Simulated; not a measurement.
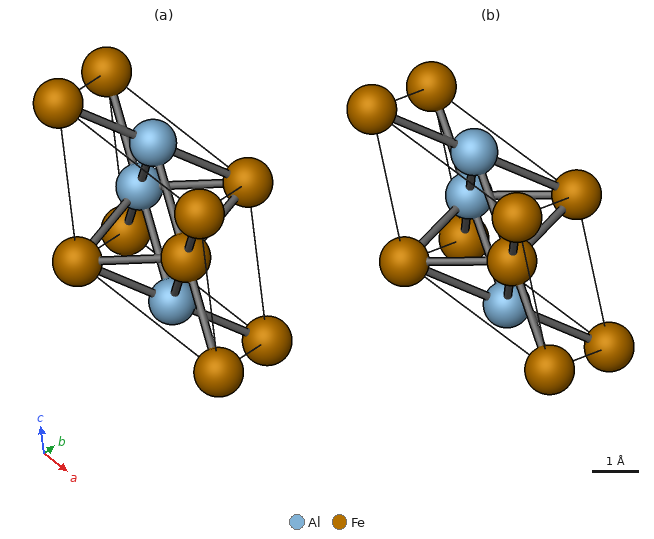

The structure of solid AlFe (a generated structure, set up in I4_1/amd) (coarse preliminary run) before (left) and after (right) a relaxation, at one scale.

A ball-and-stick model of the cell of the calculation, seen slightly off an axis.

Computed with DFT PBE, scalar-relativistic, plane waves, PAW.

Input file:
```yaml
crystal:
  lattice:
    - [-2.29006481, 2.29006481, 2.62891691]
    - [2.29006481, -2.29006481, 2.62891691]
    - [2.29006481, 2.29006481, -2.62891691]
  atoms:
    - { symbol: Al, position: [0.5, 0.5, 0.0] }
    - { symbol: Al, position: [0.25, 0.75, 0.5] }
    - { symbol: Fe, position: [0.0, 0.0, 0.0], spin: 4.0 }
    - { symbol: Fe, position: [0.75, 0.25, 0.5], spin: 4.0 }
basis:
  ecutwfc: 420
kpoints:
  mp_grid: { grid: [6, 6, 6] }
hamiltonian:
  xc: pbe
scf:
  occupations: { method: gaussian, width: 0.1 }
  lower_state_search: "off"
output:
  forces: true
  stress: true
  eigenvalues: true
  populations: true
magnetization:
  spin_polarized: true
relax:
  adjacent_minimum: "off"
  f_tol: 0.04
  max_steps: 70
  cell: { stress_tol: 0.4 }
```

Launched with:
```bash
dft run input.yaml --threads 1 --pin off --max-ram 2560MiB --backend cpu --events-out ev --progress --plain --runs-dir out
```

Describe what moved and what it gained.

Answer. Over 4 accepted moves (6 points after the start) the energy falls by 0.300 eV per cell of the calculation. All forces vanish by symmetry, so only the cell relaxes. Pressure: −7.68 GPa at the start and −0.17 GPa at the end. At 2 points the geometry stayed and the basis and grid were re-selected for the new cell (energy shift of 0.6 meV per cell of the calculation at most each time). The atoms keep their places relative to the cell (all moves are under 0.005 Å). Cell: a = b = c 4.171 → 4.120 Å (−1.2 %), α 113.4° → 118.3°, β 113.4° → 118.3°, γ 101.9° → 93.0°. Volume −8.2 %. Among the contacts that change: Al1–Fe3 2.629 → 2.837 Å, Al1–Fe4 2.640 → 2.545 Å, Fe3–Fe4 2.640 → 2.545 Å, Al1–Al2 2.640 → 2.545 Å. The space group stays I4_1/amd (No. 141).

Time and hardware: the PBE cell relaxation behind this (4 atoms in its input) took 41 s of wall time on one thread of Arm Neoverse V1, with a peak memory of 0.37 GiB. The host was shared, and the program was a development build.
